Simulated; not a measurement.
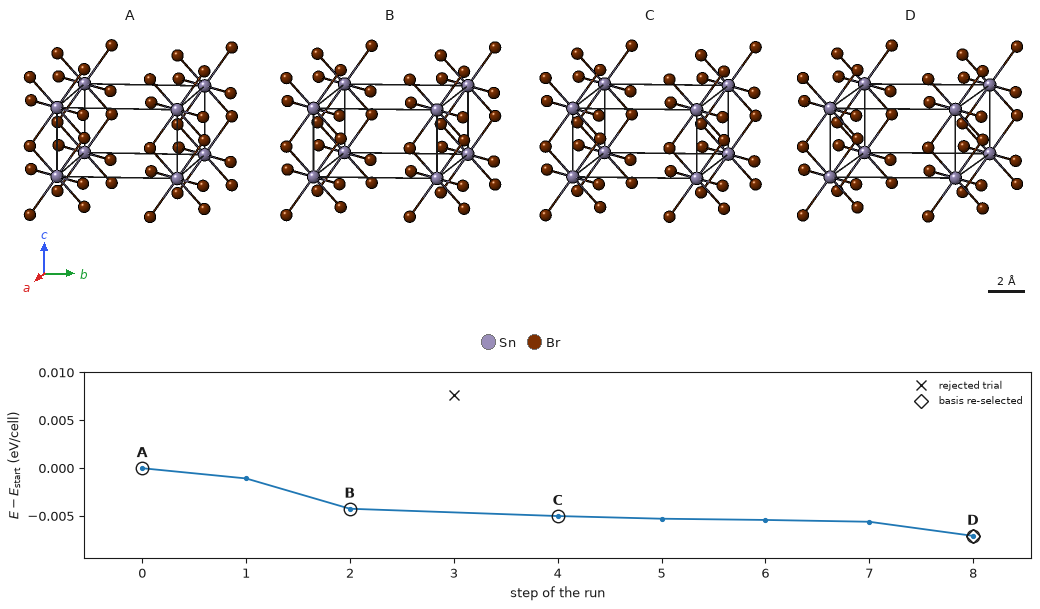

Frames of a relaxation of solid SnBr4 (a generated structure, set up in Cmmm), marked on the history of the run. The picture is a ball-and-stick view of the cell of the calculation, seen slightly off an axis.

These are results of an electronic-structure code, DFT PBE, scalar-relativistic, plane waves, PAW, not measurements. Set-up: plane-wave cutoff 420 eV; k-point mesh 4 × 4 × 8; occupations gaussian; smearing width 0.02 eV; no spin polarisation; cell and atoms relaxed; force threshold 0.01 eV/Å; at most 80 steps.

Question: Describe the path.

Answer: The largest moves relative to the cell, 0.15 Å, are those of Br atoms. Sn stays in place. The drawn cell changes as follows: a = b 6.879 → 7.149 Å (+3.9 %), c 4.009 → 3.999 Å (−0.3 %), γ 98.1° → 103.5°; the volume changes by +5.8 %. The space group stays Cmmm (No. 65). The energy falls by 7.1 meV per cell of the calculation in 6 accepted moves (8 points after the start). Largest force component: 0.012 eV/Å at the start, 0.0044 eV/Å at the end. Pressure: 0.06 GPa at the start and −0.02 GPa at the end. The line search rejected the trial step at point 3 of the run, counted from 0. The SCF was repeated once at an unchanged geometry on a basis and grid sized afresh for the cell, which shifted the energy by 1.5 meV per cell of the calculation at most. Energy changes below include the shifts from bases selected anew. From step 0 to 2: Br atoms move most (0.09 Å), volume +3.9 %, energy −4.2 meV per cell of the calculation. From step 2 to 4: volume +0.5 %, energy −0.8 meV per cell of the calculation. From step 4 to 8: Br atoms move most (0.05 Å), volume +1.3 %, energy −2.1 meV per cell of the calculation.

Time and hardware: the PBE cell relaxation behind this (5 atoms in its input) needed 2 min of wall time on one thread of Arm Neoverse V1, with a peak memory of 0.47 GiB. Launch command: `dft run input.yaml --threads 1 --pin off --max-ram 2560MiB --backend cpu --events-out ev --progress --plain --runs-dir out`. The host was shared with other jobs. The program was a development build.
